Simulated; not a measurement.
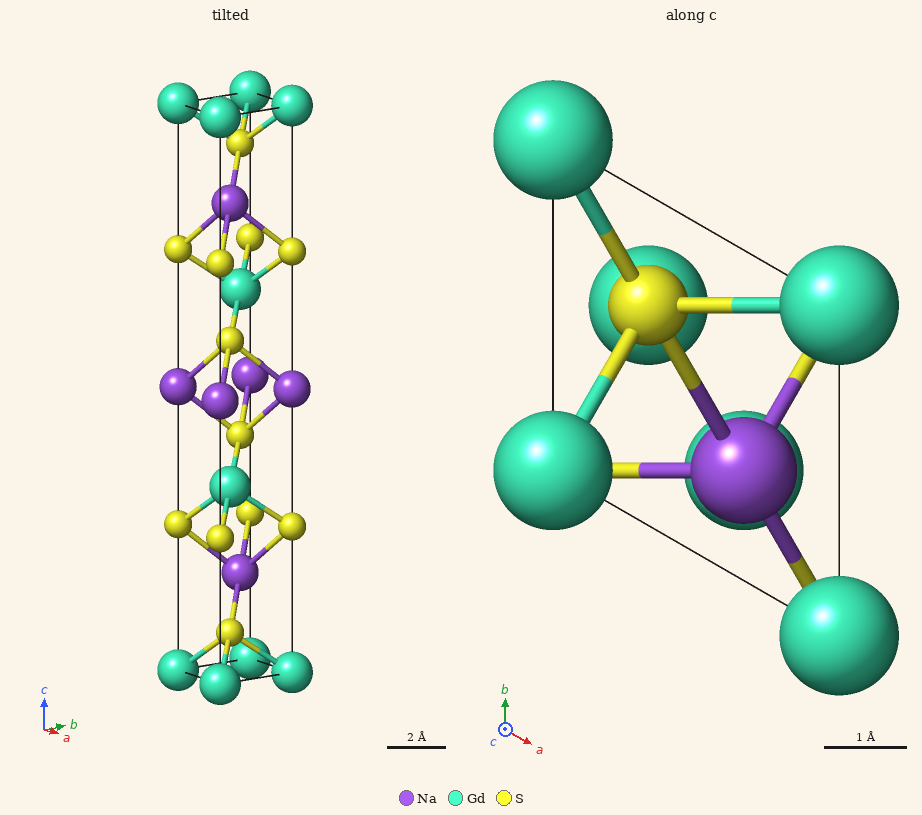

Ball-and-stick drawing of the structure, looking slightly off an axis and along the c axis. Atoms at the boundary of the conventional unit cell (the box) are drawn once for each face, edge or corner they touch.

NaGdS$_{2}$, α-NaFeO₂ type, space group R-3m (No. 166), a = 4.036 Å, b = 4.036 Å, c = 20.024 Å, α = 90.00°, β = 90.00°, γ = 120.00°. The model was built from a structure type known for this compound. Earlier steps of the study, as a rule a relaxation of our own, may have changed the cell and positions, so they can lie some per cent off the listed ones. It was run through an electronic-structure code as a DFT input.

This one geometry was computed with an electronic-structure code (DFT, plane waves, PAW) at four levels of theory: LDA, PBEsol, PBE and r2SCAN.

> Which level gives the highest pressure at this volume, and what does that say about its equilibrium volume?

Highest: PBE (0.0 GPa), which points to the largest equilibrium volume. Lowest, with the smallest volume: LDA (-4.3 GPa). Levels within 0.5 GPa of each other can't be told apart.

> How does the band gap change with the level of theory?

LDA: a gap of 1.56 eV on the k-mesh; PBEsol: a gap of 1.72 eV on the k-mesh; PBE: a gap of 1.75 eV on the k-mesh; r2SCAN: a gap of 2.36 eV on the k-mesh.

> Collect the results in a table.

| level | cutoff (eV) | k-mesh of the run's cell | gap (eV) | pressure (GPa) | absolute moment (μB/atom) |
| --- | --- | --- | --- | --- | --- |
| LDA | 420 | 10×10×10 | 1.56 | -4.3 | 1.76 |
| PBEsol | 420 | 10×10×10 | 1.72 | -2.3 | 1.76 |
| PBE | 420 | 10×10×10 | 1.75 | 0.0 | 1.76 |
| r2SCAN | 500 | 10×10×10 | 2.36 | -0.6 | 1.79 |

Gaps are taken on the k-mesh, the band path or extra points of each run.

Wall-clock times with 4 atoms in the input: PBEsol single point, 31 s; LDA single point, 43 s; PBE single point, 44 s; r2SCAN single point, 2.4 min. They ran on 2 threads of Arm Neoverse N1. Launch command: `dft run input.yaml --threads 2 --pin off --max-ram 2662MiB --backend cpu --events-out ev --progress --plain --runs-dir out`. This isn't a like-for-like benchmark. The hosts were shared with other jobs. The program was a development build.
